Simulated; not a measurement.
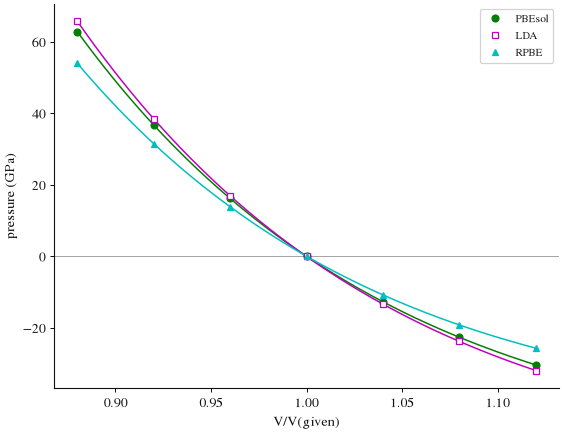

The figure shows the pressure against V/V(given), with one curve for each functional, for Ir (space group P6/mmm).

Calculation: plane-wave DFT, scalar-relativistic PAW made under PBE with cores redone for the functional, no dispersion; the given relaxed cell is scaled uniformly, energy at zero smearing counts from the unscaled cell, pressure at the given Fermi-Dirac smearing is positive in compression. All runs: no spin polarisation.

```json
{"setting": "wave cutoff", "value": "420 eV"}
{"setting": "smearing width", "value": "0.1 eV"}
```

Settings that differ: PBEsol: k mesh 11×11×15; LDA: k mesh 10×10×13; RPBE: k mesh 11×11×15; V(given) differs: PBEsol 14.50 Å³/atom, LDA 14.27 Å³/atom, RPBE 15.16 Å³/atom.

The numbers behind the figure:

PBEsol:
```csv
V/V(given),pressure (GPa)
0.88,62.88
0.92,36.75
0.96,16.17
1.00,-0.02
1.04,-12.74
1.08,-22.68
1.12,-30.41
```

LDA:
```csv
V/V(given),pressure (GPa)
0.88,65.81
0.92,38.47
0.96,16.92
1.00,-0.06
1.04,-13.40
1.08,-23.84
1.12,-31.97
```

RPBE:
```csv
V/V(given),pressure (GPa)
0.88,54.04
0.92,31.51
0.96,13.85
1.00,0.00
1.04,-10.82
1.08,-19.23
1.12,-25.73
```

Time and hardware: 21 timed runs behind this (inputs of 3 atoms) took 2.4 to 7.7 s of wall time each (median 5.2 s), on 2 threads (processor not recorded). Among them: PBEsol equation of state (7 runs), 5 to 7.7 s each; RPBE equation of state (7 runs), 5.1 to 6.7 s each. This isn't a like-for-like benchmark. The program was a development build.
